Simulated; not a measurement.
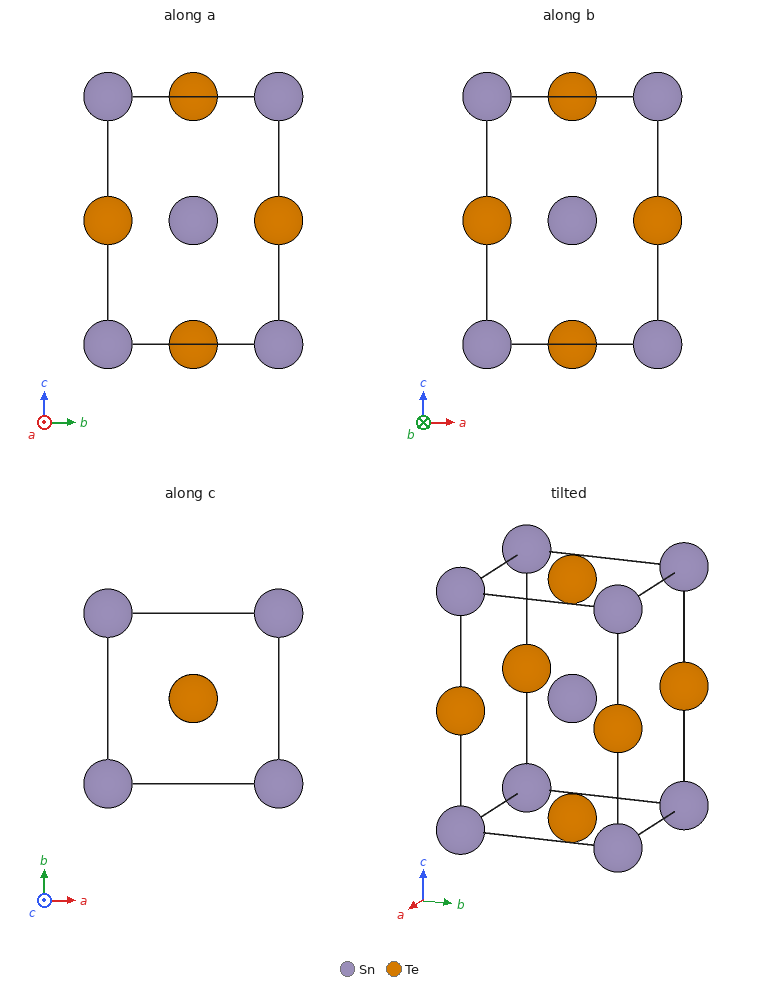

Structure drawing (spheres-only), viewed along the a axis, along the b axis, along the c axis and slightly off an axis. The lines enclose the conventional unit cell; boundary atoms appear with their images.

Lattice parameters: a = 4.510 Å, b = 4.510 Å, c = 6.550 Å, α = 90.00°, β = 90.00°, γ = 90.00°. Put a along x and b in the xy plane.

Q: Write down what is shown as a POSCAR file.

A:
```
Sn Te
1.0
     4.510    0.000    0.000
     0.000    4.510    0.000
     0.000    0.000    6.550
Sn Te
2 2
Direct
  0.0000 0.0000 0.0000
  0.5000 0.5000 0.5000
  0.5000 0.5000 0.0000
  0.0000 0.0000 0.5000
```

Its origin is a structure type filled with these elements by a generator (whether the compound takes this form wasn't checked). The cell was then strained or its atoms displaced on purpose. A calculation with the program used it as input.

Run time: the r2SCAN single point behind this (2 atoms in its input) took 6.5 s of wall time on 4 threads (processor not recorded). The program was a development build.
